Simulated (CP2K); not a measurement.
## Geometry relaxation, with input and output: Ta (part 1 of 3)

The run: geometry relaxation of Ta (Pm-3n, 8 atoms in the cell). Method and program: DFT, PBE, Gaussian and plane waves, basis SZV-MOLOPT-SR-GTH, GTH potentials (CP2K 2026.2).

The geometry comes from this level: r2SCAN.

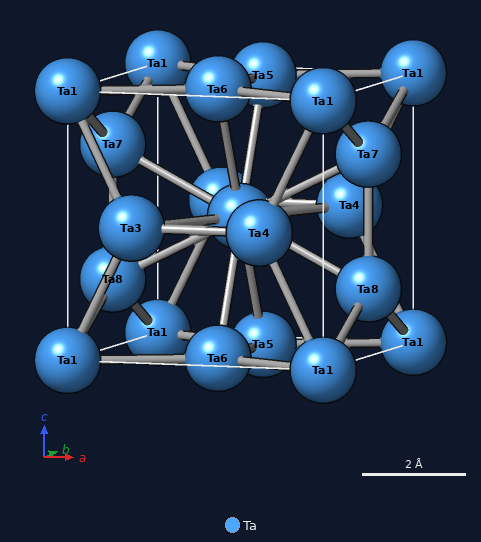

Fig. 1: The structure as given in the input (ball-and-stick view of the cell of the calculation, seen slightly off an axis; atoms are numbered from 1 in the order of the input).

### Input
```
&GLOBAL
 PROJECT run
 RUN_TYPE CELL_OPT
 PRINT_LEVEL LOW
&END GLOBAL
&MOTION
 &CELL_OPT
  OPTIMIZER BFGS
  KEEP_SPACE_GROUP T
  KEEP_SYMMETRY F
  EXTERNAL_PRESSURE [bar] 0.0
  PRESSURE_TOLERANCE [bar] 300
  MAX_FORCE 3e-4
  MAX_ITER 30
 &END CELL_OPT
 &PRINT
  &CELL
  &END CELL
  &FORCES
  &END FORCES
  &STRESS
  &END STRESS
 &END PRINT
&END MOTION
&FORCE_EVAL
 METHOD QS
 STRESS_TENSOR ANALYTICAL
 &DFT
  BASIS_SET_FILE_NAME BASIS_MOLOPT
  POTENTIAL_FILE_NAME GTH_POTENTIALS
  &QS
   EXTRAPOLATION USE_GUESS
  &END QS
  &MGRID
   CUTOFF 280
   REL_CUTOFF 50
  &END MGRID
  &XC
   &XC_FUNCTIONAL PBE
   &END XC_FUNCTIONAL
  &END XC
  &KPOINTS
   SCHEME MONKHORST-PACK 5 5 5
   SYMMETRY F
   FULL_GRID F
  &END KPOINTS
  &SCF
   ADDED_MOS 14
   EPS_SCF 1e-6
   MAX_SCF 80
   &DIAGONALIZATION
   &END DIAGONALIZATION
   &MIXING
    METHOD BROYDEN_MIXING
    ALPHA 0.3
   &END MIXING
   &SMEAR
    METHOD FERMI_DIRAC
    ELECTRONIC_TEMPERATURE [K] 232
   &END SMEAR
   &PRINT
    &ITERATION_INFO
    &END ITERATION_INFO
   &END PRINT
  &END SCF
 &END DFT
 &SUBSYS
  &CELL
   A 5.29282381 0.00000000 0.00000000
   B 0.00000000 5.29282381 0.00000000
   C -0.00000000 -0.00000000 5.29282381
  &END CELL
  &COORD
   SCALED
   Ta 0.00000000 0.00000000 -0.00000000
   Ta 0.50000000 0.50000000 0.50000000
   Ta 0.25000000 -0.00000000 0.50000000
   Ta 0.75000000 0.00000000 0.50000000
   Ta 0.50000000 0.75000000 -0.00000000
   Ta 0.50000000 0.25000000 -0.00000000
   Ta -0.00000000 0.50000000 0.75000000
   Ta -0.00000000 0.50000000 0.25000000
  &END COORD
  &KIND Ta
   BASIS_SET SZV-MOLOPT-SR-GTH
   POTENTIAL GTH-PBE
  &END KIND
 &END SUBSYS
 &PRINT
  &STRESS_TENSOR
  &END STRESS_TENSOR
  &FORCES
  &END FORCES
 &END PRINT
&END FORCE_EVAL
```

Hardware: 2 threads of Arm Neoverse V2, 24 GiB of memory available, shared host.

Launch command:
```bash
cp2k.psmp -i run.inp
```

### Output
```
5pa7by

 CP2K| version string:                                       CP2K version 2026.2
 CP2K|            -lib tblite libvori libbqb
 CP2K| Input file name                                                   run.inp

 GLOBAL| Force Environment number                                              1
 GLOBAL| Cholesky decomposition library                                ScaLAPACK
 GLOBAL| Direct generalized diagonalization requested                          F
 GLOBAL| Matrix multiplication library                                 ScaLAPACK

 GENERATE|  Preliminary Number of Bonds generated:                             0
 GENERATE|  Achieved consistency in connectivity generation.

 *******************************************************************************
 *******************************************************************************
 **                                                                           **
 **     #####                         ##              ##                      **
 **    ##   ##            ##          ##              ##                      **
 **   ##     ##                       ##            ######                    **
 **   ##     ##  ##   ##  ##   #####  ##  ##   ####   ##    #####    #####    **
 **   ##     ##  ##   ##  ##  ##      ## ##   ##      ##   ##   ##  ##   ##   **
 **   ##  ## ##  ##   ##  ##  ##      ####     ###    ##   ######   ######    **
 **    ##  ###   ##   ##  ##  ##      ## ##      ##   ##   ##       ##        **
 **     #######   #####   ##   #####  ##  ##  ####    ##    #####   ##        **
 **           ##                                                    ##        **
 **                                                                           **
 **                                                ... make the atoms dance   **
 **                                                                           **
 **                      J. Chem. Phys. 152, 194103 (2020)                    **
 **                                                                           **
 *******************************************************************************

 TOTAL NUMBERS AND MAXIMUM NUMBERS

  Total number of            - Atomic kinds:                                   1
                             - Atoms:                                          8
                             - Shell sets:                                     8
                             - Shells:                                        32
                             - Primitive Cartesian functions:                 48
                             - Cartesian basis functions:                     88
                             - Spherical basis functions:                     80

  Maximum angular momentum of- Orbital basis functions:                        2
                             - Local part of the GTH pseudopotential:          2
                             - Non-local part of the GTH pseudopotential:      4

 SCF PARAMETERS         Density guess:                                    ATOMIC
                        --------------------------------------------------------
                        max_scf:                                              80
                        max_scf_history:                                       0
                        max_diis:                                              4
                        --------------------------------------------------------
                        eps_scf:                                        1.00E-06
                        eps_scf_history:                                0.00E+00
                        eps_diis:                                       1.00E-01
                        eps_eigval:                                     1.00E-05
                        --------------------------------------------------------
                        level_shift [a.u.]:                             0.000000
                        added MOs                                        14    0
                        --------------------------------------------------------
                        Mixing method:                            BROYDEN_MIXING
                                                charge density mixing in g-space
                        --------------------------------------------------------
                        Smear method:                                FERMI_DIRAC
                        Electronic temperature [K]:                        232.0
                        Electronic temperature [a.u.]:                  7.35E-04
                        Accuracy threshold:                             1.00E-10
                        --------------------------------------------------------
                        No outer SCF

 CELL_OPT| Pressure tolerance [bar]:                                       300.0
 CELL_OPT| Keep volume of cell:                                               NO
 CELL_OPT| Keep angles between the cell vectors:                              NO
 CELL_OPT| Keep cell symmetry:                                                NO
 CELL_OPT| Constraint:                                                      NONE

 BFGS| Use rational function optimization for step estimation:                NO
 BFGS| Use model Hessian for initial guess:                                   NO
 BFGS| Restart Hessian:                                                       NO
 BFGS| Trust radius:                                                       0.472

 -------------------------------------------------------------------------------
 ----                   SPACE GROUP SYMMETRY INFORMATION                    ----
 -------------------------------------------------------------------------------
 SPGR| SPACE GROUP NUMBER:                                                   223
 SPGR| INTERNATIONAL SYMBOL:                                               Pm-3n
 SPGR| POINT GROUP SYMBOL:                                                  m-3m
 SPGR| SCHOENFLIES SYMBOL:                                                  Oh^3
 SPGR| NUMBER OF SYMMETRY OPERATIONS:                                         48
 SPGR| NUMBER OF UNIQUE ROTATIONS:                                            48
 SPGR| NUMBER OF REDUCED SYMMETRY OPERATIONS:                                 48
 SPGR| NUMBER OF PARTICLES AND SYMMETRIZED PARTICLES:                  8       8
 SPGR| NUMBER OF ATOMS AND SYMMETRIZED ATOMS:                          8       8
 SPGR| NUMBER OF SHELLS AND SYMMETRIZED SHELLS:                        0       0

 *******************************************************************************
 ***                     STARTING   CELL   OPTIMIZATION                      ***
 ***                                   BFGS                                  ***
 *******************************************************************************

 CELL| Volume [angstrom^3]:                                           148.273081
 CELL| Vector a [angstrom]:       5.293     0.000     0.000   |a| =     5.292824
 CELL| Vector b [angstrom]:       0.000     5.293     0.000   |b| =     5.292824
 CELL| Vector c [angstrom]:       0.000     0.000     5.293   |c| =     5.292824
 CELL| Angle (b,c), alpha [degree]:                                    90.000000
 CELL| Angle (a,c), beta  [degree]:                                    90.000000
 CELL| Angle (a,b), gamma [degree]:                                    90.000000
 CELL| Numerically orthorhombic:                                             YES
 CELL| Periodicity                                                           XYZ

 Extrapolation method: initial_guess

 Number of electrons:                                                        104
 Number of occupied orbitals:                                                 52
 Number of molecular orbitals:                                                66

 Number of orbital functions:                                                 80
 Number of independent orbital functions:                                     80

 SCF WAVEFUNCTION OPTIMIZATION

  ------------------------------------------------------------------------------
     1 NoMix/Diag. 0.30E+00    0.8     0.91630987      -469.0535985137 -4.69E+02
     2 Broy./Diag. 0.30E+00    1.0     0.03012198      -465.0237865046  4.03E+00
     3 Broy./Diag. 0.30E+00    1.0     0.02735573      -465.1310789936 -1.07E-01
     4 Broy./Diag. 0.30E+00    1.0     0.01882686      -465.2353045865 -1.04E-01
     5 Broy./Diag. 0.30E+00    1.0     0.00130649      -465.2752596856 -4.00E-02
     6 Broy./Diag. 0.30E+00    1.0     0.00059447      -465.2811244338 -5.86E-03
     7 Broy./Diag. 0.30E+00    1.0     0.00001161      -465.2819444829 -8.20E-04
     8 Broy./Diag. 0.30E+00    1.0     0.00001399      -465.2828989011 -9.54E-04
     9 Broy./Diag. 0.30E+00    1.0     0.00000051      -465.2829445974 -4.57E-05

  *** SCF run converged in     9 steps ***

  Electronic density on regular grids:       -103.9999999981        0.0000000019
  Core density on regular grids:              103.9999999884       -0.0000000116
  Total charge density on r-space grids:       -0.0000000097
  Total charge density g-space grids:          -0.0000000097

  Overlap energy of the core charge distribution:               0.00000002643232
  Self energy of the core charge distribution:               -693.44028814233320
  Core Hamiltonian energy:                                    154.13252348045694
  Hartree energy:                                             129.78241597171959
  Exchange-correlation energy:                                -55.75703087204177
  Electronic entropic energy:                                  -0.00056506038991
  Fermi energy:                                                 0.51784627595670

  Total energy:                                              -465.28294459741841
  Total energy (extrapolated to T->0):                       -465.28266206722344

 ENERGY| Total FORCE_EVAL ( QS ) energy [hartree]           -465.282943598374743

 FORCES| Atomic forces [hartree/bohr]
 FORCES|   Atom     x               y               z               |f|
 FORCES|      1 -2.48053666E-10  2.59329886E-10 -2.45819263E-10   4.34982438E-10
 FORCES|      2 -7.50099490E-11 -1.07305300E-10 -7.64583594E-11   1.51613985E-10
 FORCES|      3  1.21281604E-08  1.60809648E-10 -5.24032077E-12   1.21292276E-08
 FORCES|      4 -1.21230567E-08  1.66925968E-10 -1.39373536E-11   1.21242139E-08
 FORCES|      5 -3.00557688E-12  1.23609688E-08 -1.65349122E-10   1.23620751E-08
 FORCES|      6 -4.55102258E-12 -1.21349571E-08 -1.62533677E-10   1.21360464E-08
 FORCES|      7 -1.64475280E-10 -3.44047405E-11  1.18943057E-10   2.05871938E-10
 FORCES|      8 -1.62445959E-10 -2.30251270E-11  1.23080218E-10   2.05103843E-10
 FORCES| Sum    -6.52437715E-10  6.48342109E-10 -4.27314820E-10
 FORCES| Total atomic force                                       1.01420926E-09

 STRESS| Analytical stress tensor [bar]
 STRESS|                        x                   y                   z
 STRESS|      x       -7.21664444600E+04   2.49747491286E-05   3.85309077257E-05
 STRESS|      y        2.49747491286E-05  -7.21664444480E+04   2.53313803499E-05
 STRESS|      z        3.85309077257E-05   2.53313803499E-05  -7.21661221653E+04
 STRESS| 1/3 Trace                                            -7.21663370244E+04
 STRESS| Determinant                                          -3.75840854292E+14

 STRESS| Eigenvectors and eigenvalues of the analytical stress tensor [bar]
 STRESS|                        1                   2                   3
 STRESS| Eigenvalues  -7.21664444797E+04  -7.21664444283E+04  -7.21661221652E+04
 STRESS|      x           0.785270528175      0.619152794781      0.000119557875
 STRESS|      y          -0.619152804674      0.785270525542      0.000078609133
 STRESS|      z          -0.000045214211     -0.000135754029      0.999999989763

 SPGR STRESS| Symmetrized stress tensor [GPa]
 SPGR STRESS|                        x                   y                   z
 SPGR STRESS|      x       -7.21663370244E+00   3.09454469491E-26   3.09454469491E-26
 SPGR STRESS|      y        3.09454469491E-26  -7.21663370244E+00   1.54727234745E-26
 SPGR STRESS|      z        3.09454469491E-26   1.54727234745E-26  -7.21663370244E+00
 SPGR STRESS| 1/3 Trace                                            -7.21663370244E+00
 SPGR STRESS| Determinant                                          -3.75840854295E+02

 SPGR STRESS| Eigenvectors and eigenvalues of the symmetrized stress tensor [GPa]
 SPGR STRESS|                        1                   2                   3
 SPGR STRESS| Eigenvalues  -7.21663370244E+00  -7.21663370244E+00  -7.21663370244E+00
 SPGR STRESS|      x           1.000000000000      0.000000000000      0.000000000000
 SPGR STRESS|      y           0.000000000000      1.000000000000      0.000000000000
 SPGR STRESS|      z           0.000000000000      0.000000000000      1.000000000000

 OPT| **************************************************************************
 OPT| Step number                                                              0
 OPT| Optimization method                                                   BFGS
 OPT| Total energy [hartree]                                     -465.2829435984
 OPT| Internal pressure [bar]                                  -72166.3370243952
 OPT| Used time [s]                                                       10.822
 OPT| **************************************************************************
 OPT| Estimated peak process memory [MiB]                                    300

 --------------------------
 OPTIMIZATION STEP:      1
 --------------------------

 CELL| Volume [angstrom^3]:                                           147.184449
 CELL| Vector a [angstrom]:       5.280     0.000     0.000   |a| =     5.279839
 CELL| Vector b [angstrom]:       0.000     5.280     0.000   |b| =     5.279839
 CELL| Vector c [angstrom]:       0.000     0.000     5.280   |c| =     5.279839
 CELL| Angle (b,c), alpha [degree]:                                    90.000000
 CELL| Angle (a,c), beta  [degree]:                                    90.000000
 CELL| Angle (a,b), gamma [degree]:                                    90.000000
 CELL| Numerically orthorhombic:                                             YES
 CELL| Periodicity                                                           XYZ

 Extrapolation method: initial_guess

 Number of electrons:                                                        104
 Number of occupied orbitals:                                                 52
 Number of molecular orbitals:                                                66

 Number of orbital functions:                                                 80
 Number of independent orbital functions:                                     80

 SCF WAVEFUNCTION OPTIMIZATION

  ------------------------------------------------------------------------------
     1 Broy./Diag. 0.30E+00    0.8     0.91869077      -469.1363459922 -4.69E+02
     2 Broy./Diag. 0.30E+00    1.0     0.03056181      -465.0209907205  4.12E+00
     3 Broy./Diag. 0.30E+00    1.0     0.02738470      -465.1294727204 -1.08E-01
     4 Broy./Diag. 0.30E+00    1.0     0.01853220      -465.2362688410 -1.07E-01
     5 Broy./Diag. 0.30E+00    1.0     0.00138153      -465.2767703808 -4.05E-02
     6 Broy./Diag. 0.30E+00    1.0     0.00064081      -465.2827651043 -5.99E-03
     7 Broy./Diag. 0.30E+00    1.0     0.00001209      -465.2835544008 -7.89E-04
     8 Broy./Diag. 0.30E+00    1.0     0.00001400      -465.2845327360 -9.78E-04
     9 Broy./Diag. 0.30E+00    1.0     0.00000093      -465.2845800833 -4.73E-05

  *** SCF run converged in     9 steps ***

  Electronic density on regular grids:       -103.9999999978        0.0000000022
  Core density on regular grids:              103.9999999882       -0.0000000118
  Total charge density on r-space grids:       -0.0000000097
  Total charge density g-space grids:          -0.0000000097

  Overlap energy of the core charge distribution:               0.00000002940469
  Self energy of the core charge distribution:               -693.44028814233320
  Core Hamiltonian energy:                                    154.22098166163380
  Hartree energy:                                             129.72343237879818
  Exchange-correlation energy:                                -55.78813554867151
  Electronic entropic energy:                                  -0.00057046093005
  Fermi energy:                                                 0.52170111572981

  Total energy:                                              -465.28458008327726
  Total energy (extrapolated to T->0):                       -465.28429485281225
```

Run time: the PBE relaxation behind this (8 atoms in its input) took 69 s on 2 threads of Arm Neoverse V2. The machine was shared with other jobs, which can slow a run.
